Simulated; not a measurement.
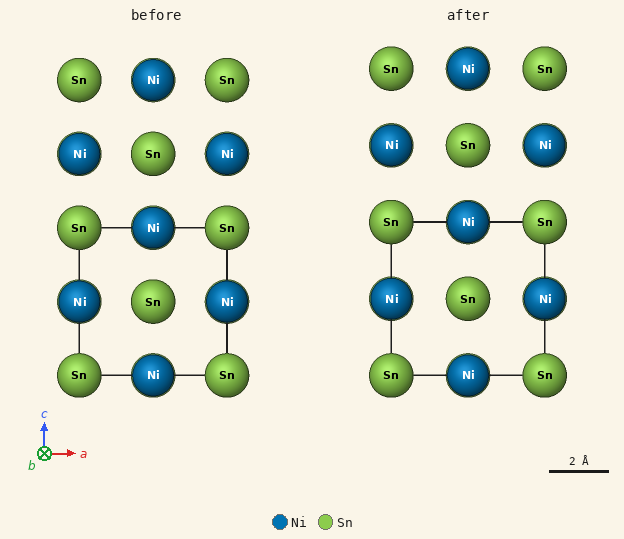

The structure of a crystal of NiSn (a generated structure, set up in Fm-3m) (coarse preliminary run) before (left) and after (right) a relaxation, at one scale.

A spheres-only model of the conventional cell (4 times the calculation's cell), repeated 1 × 1 × 2 with one cell outlined, seen along the b axis. Lengths and directions refer to the drawn axes.

All numbers below come from DFT PBE, scalar-relativistic, plane waves, PAW.

Input
```yaml
crystal:
  lattice:
    - [0.0, 2.5416433, 2.5416433]
    - [2.5416433, 0.0, 2.5416433]
    - [2.5416433, 2.5416433, 0.0]
  atoms:
    - { symbol: Ni, position: [0.5, 0.5, 0.5], spin: 2.0 }
    - { symbol: Sn, position: [0.0, 0.0, 0.0] }
basis:
  ecutwfc: 420
kpoints:
  mp_grid: { grid: [6, 6, 6] }
hamiltonian:
  xc: pbe
scf:
  occupations: { method: gaussian, width: 0.1 }
  lower_state_search: "off"
output:
  forces: true
  stress: true
  eigenvalues: true
  populations: true
magnetization:
  spin_polarized: true
relax:
  adjacent_minimum: "off"
  f_tol: 0.04
  max_steps: 70
  cell: { stress_tol: 0.4 }
```

Launched with:
```bash
dft run input.yaml --threads 1 --pin off --max-ram 2560MiB --backend cpu --events-out ev --progress --plain --runs-dir out
```

Q: What changed between the two?

A: The energy falls by 0.151 eV per cell of the calculation in 1 accepted move (2 points after the start). All forces vanish by symmetry, so only the cell relaxes. Pressure: 13.74 GPa at the start and −0.06 GPa at the end. The SCF was repeated once at an unchanged geometry on a basis and grid sized afresh for the cell, which shifted the energy by 2.0 meV per cell of the calculation at most. The atoms keep their places relative to the cell (all moves are under 0.005 Å). Cell: a = b = c 5.083 → 5.279 Å (+3.9 %). Volume +12.0 %. Among the contacts that change: Ni1–Sn2 2.542 → 2.640 Å. The space group stays Fm-3m (No. 225). The program noted that the starting moments weren't kept.

The PBE cell relaxation behind this (2 atoms in its input) needed 6.1 s of wall time on one thread of AMD EPYC 7R13 (Zen 3), with a peak memory of 0.37 GiB. The host was shared, so the time is rough. The program was a development build.
